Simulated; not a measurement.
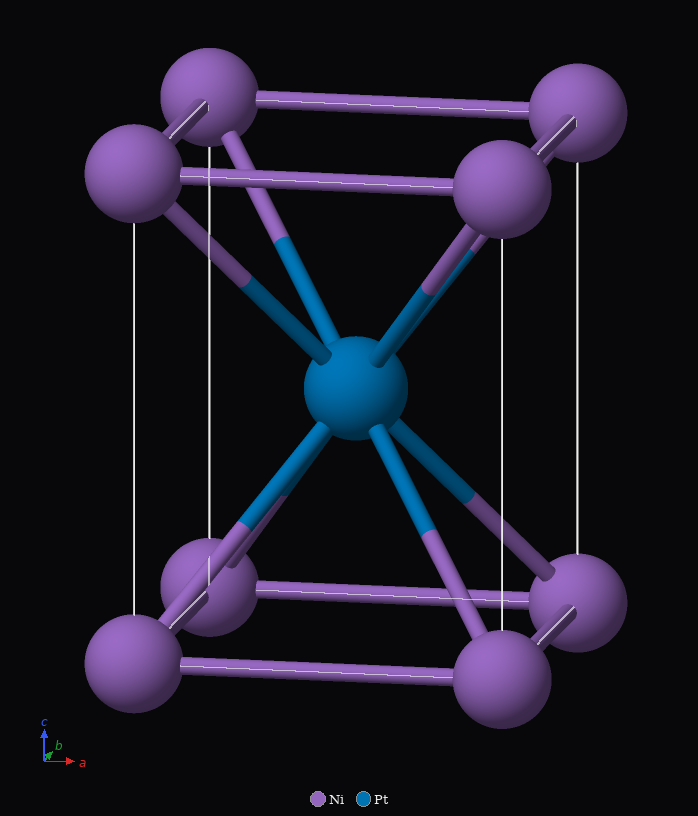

This ball-and-stick model is shown slightly off an axis. Atoms at the boundary of the conventional unit cell (the box) are drawn once for each face, edge or corner they touch. Cell: a = 2.72 Å, b = 2.72 Å, c = 3.63 Å, α = 90.00°, β = 90.00°, γ = 90.00°.

Its origin is a structure type filled with these elements by a generator (whether the compound takes this form wasn't checked). Earlier steps of the study may have refined or changed the cell and positions. The program was used for an electronic-structure calculation on it.

Describe the arrangement of the atoms.

Chemical formula NiPt. The symmetry is that of P4/mmm (No. 123), on a primitive tetragonal lattice. Prototype: CuAu (L1₀) type. The cell comprises 1 formula unit: 1 Ni, 1 Pt. Around each Ni lie eight Pt and four Ni in a cuboctahedral arrangement (about 2.6 Å to Pt, 2.7 Å to Ni). Each Pt has eight Ni and four Pt in a cuboctahedral arrangement (about 2.6 Å to Ni, 2.7 Å to Pt). The bonds build a three-dimensional framework.

The numbers come from an electronic-structure code, DFT PBE, scalar-relativistic, plane waves, PAW, using plane-wave cutoff 420 eV, k-point mesh 20×20×16, Gaussian smearing of 0.1 eV, collinear spins.

Which atoms carry magnetic moments in this run, and how do they order?

The state reached is ferromagnetic. Sizes: Ni 0.8 μB and Pt 0.4 μB; net moment 1.1 μB in the run's cell of 2 atoms.

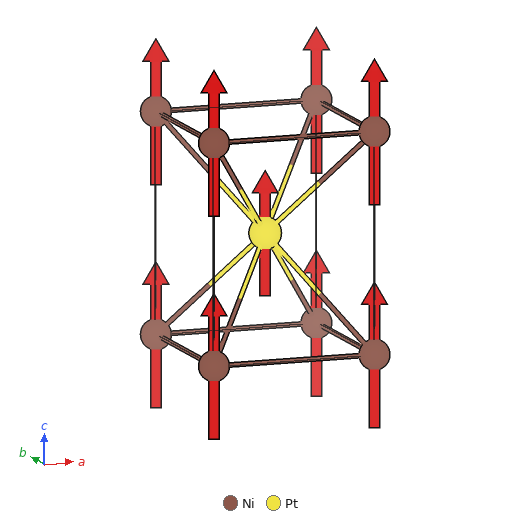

Site moments above 0.25 μB as arrows, small induced ones on non-metal atoms left out (red along the largest or up, blue against, purple across). The run's cell of 2 atoms is drawn.

What is the band gap, if any?

No gap: in this calculation bands cross the Fermi level.

Predict the Bader charges.

Ni +0.37 e; Pt -0.37 e.

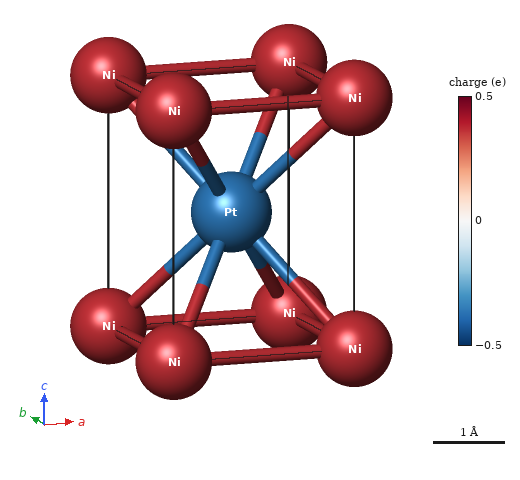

The atoms coloured by those charges. The run's cell of 2 atoms is drawn.

Is the structure relaxed at this level of theory?

Yes. All forces vanish to within 0.01 eV/Å. The pressure is 0.0 GPa, close to zero.

Time and hardware: the run behind this (2 atoms in its input, 2 SCF iterations) took 62 s on one thread of Intel Xeon Gold 6455B (Sapphire Rapids), with a peak memory of 0.81 GiB. Launch command: `dft run input.yaml --threads 1 --pin off --max-ram 2560MiB --backend cpu --events-out ev --progress --plain --runs-dir out`. The host was shared with other jobs. The program was a development build.
